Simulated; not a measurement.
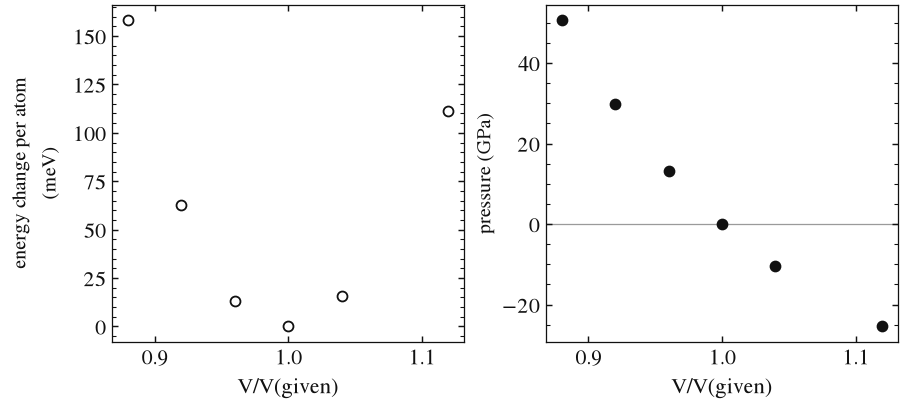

Plotted: energy change per atom and pressure against V/V(given) for Co, space group Im-3m (No. 229).

Cell as given: a = 2.337 Å, b = 2.337 Å, c = 2.337 Å, α = 109.47°, β = 109.47°, γ = 109.47°; 1 atom.

Method: plane-wave DFT, scalar-relativistic PAW made under PBE with cores redone for the functional, no dispersion; the given relaxed cell is scaled uniformly, energy at zero smearing counts from the unscaled cell, pressure at the given Fermi-Dirac smearing is positive in compression. Level: LDA, no spin polarisation.

```json
{"setting": "wave cutoff", "value": "420 eV"}
{"setting": "smearing width", "value": "0.1 eV"}
{"setting": "k mesh", "value": "18×18×18"}
```

V(given) is 9.83 Å³/atom.

The point at V/V(given) 1.08 is left out of the plot. What does the calculation give there?

```json
{"V/V(given)": "1.08", "energy change per atom (meV)": "54", "pressure (GPa)": "-18.80"}
```

Note: held non-magnetic: a magnetic state may lie lower.

Cost: 7 timed runs behind this needed 0.8 to 0.89 s of wall time each (median 0.83 s), on 2 threads of Intel Xeon Platinum 8488C (Sapphire Rapids). The hosts were shared, and the program was a development build.
